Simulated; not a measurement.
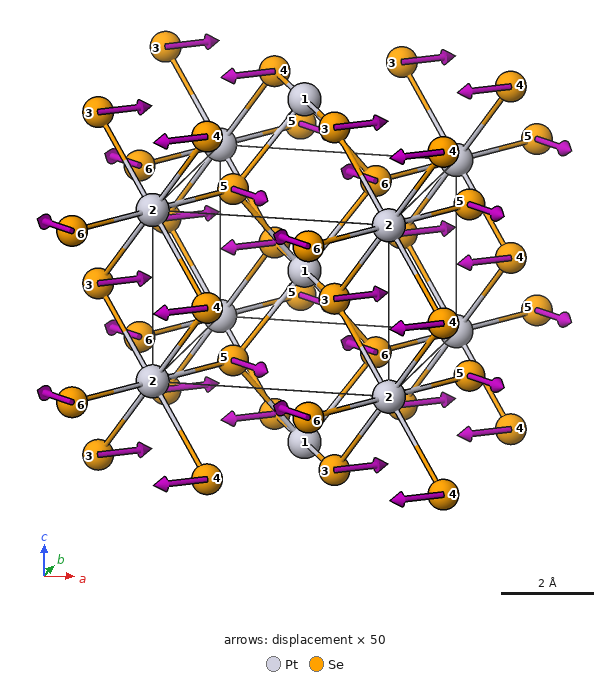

This is a relaxation of a crystal of PtSe2 (built on the MgF2-58 type type). The starting structure is drawn; purple arrows show the displacements (the part carried along by the change of the cell is left out), magnified 50 times.

Style: ball-and-stick. Shown: the cell of the calculation, slightly off an axis.

These are results of an electronic-structure code, DFT, r2SCAN+rVV10, plane waves, PAW, not measurements. (plane-wave cutoff 500 eV; k-point mesh 4 × 4 × 6; occupations fermi dirac; smearing width 0.03 eV; no spin polarisation; cell and atoms relaxed; force threshold 0.01 eV/Å; at most 120 steps)

Atoms of which element are displaced furthest, and by how much?

Answer. Selenium: up to 0.026 Å, against 0.000 Å for platinum.

What did the optimiser do to the structure, and how much energy did it gain?

Answer. The energy falls by 21.3 meV per cell of the calculation in 4 accepted moves (5 points after the start). Largest force component: 0.1 eV/Å at the start, 0.0022 eV/Å at the end. The pressure goes from 1.31 to −0.01 GPa. At 1 point the geometry stayed and the basis and grid were re-selected for the new cell (energy shift of 0.3 meV per cell of the calculation at most each time). The largest moves relative to the cell, 0.026 Å, are those of Se3, Se4, Se5 and Se6. Se3 goes along [3 2 0]. Pt stays in place. The drawn cell changes as follows: a 5.357 → 5.461 Å (+2.0 %), b 5.907 → 5.908 Å (0.0 %), c 3.884 → 3.862 Å (−0.6 %); the volume changes by +1.4 %. Some distances before and after: Pt1–Se3 2.544 → 2.552 Å. The space group stays Pnnm (No. 58).

Time and hardware: the r2SCAN+rVV10 relaxation behind this (6 atoms in its input) took 82 s of wall time on 2 threads of AMD EPYC 7R13 (Zen 3), with a peak memory of 1.1 GiB. The command was `dft run input.yaml --threads 2 --pin off --max-ram 29491MiB --backend cpu --events-out ev --progress --plain --runs-dir out`. The host was shared, so the time is rough. The program was a development build.
